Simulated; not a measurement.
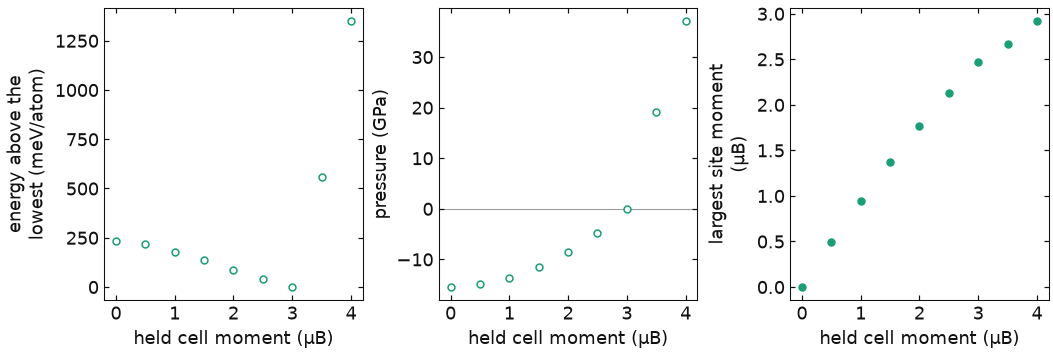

Plotted: energy above the lowest, pressure and largest site moment against held cell moment for CoO, space group Pm-3m (No. 221) (cell built by us, not taken from a database).

Cell as given: a = 2.572 Å, b = 2.572 Å, c = 2.572 Å, α = 90.00°, β = 90.00°, γ = 90.00°; 2 atoms.

How it was computed, with an electronic-structure code: fixed-spin-moment curve at fixed atoms: the total collinear moment of the cell is held, energies count from the lowest point of the curve, pressure is positive in compression; plane-wave DFT of a periodic cell. Level: PBEsol, collinear spin.

```csv
setting,value
cell charge,0 e
exact exchange fraction,0
potentials,PAW default
wave cutoff,420 eV
k mesh,16x16x16
occupation rule,Gaussian
occupation width,0.1 eV
```

**Where does the curve of the energy above the lowest have its lowest point?**

The lowest computed point is at held cell moment 3.0 μB (0 meV/atom).

**Read off the course of the pressure.**

It rises from −15.5 GPa at held cell moment 0.0 μB to 37.0 GPa at 4.0 μB, and changes sign near 3.0 μB.

Limits of the calculation: one run started without moments.

Timing: 9 timed runs behind this (PBEsol single point; inputs of 2 atoms) took 10 to 21 s of wall time each (median 18 s), on one thread of Intel Xeon at 2.5 GHz (Skylake/Cascade Lake). The hosts were shared, so the times are rough. The program was a development build.
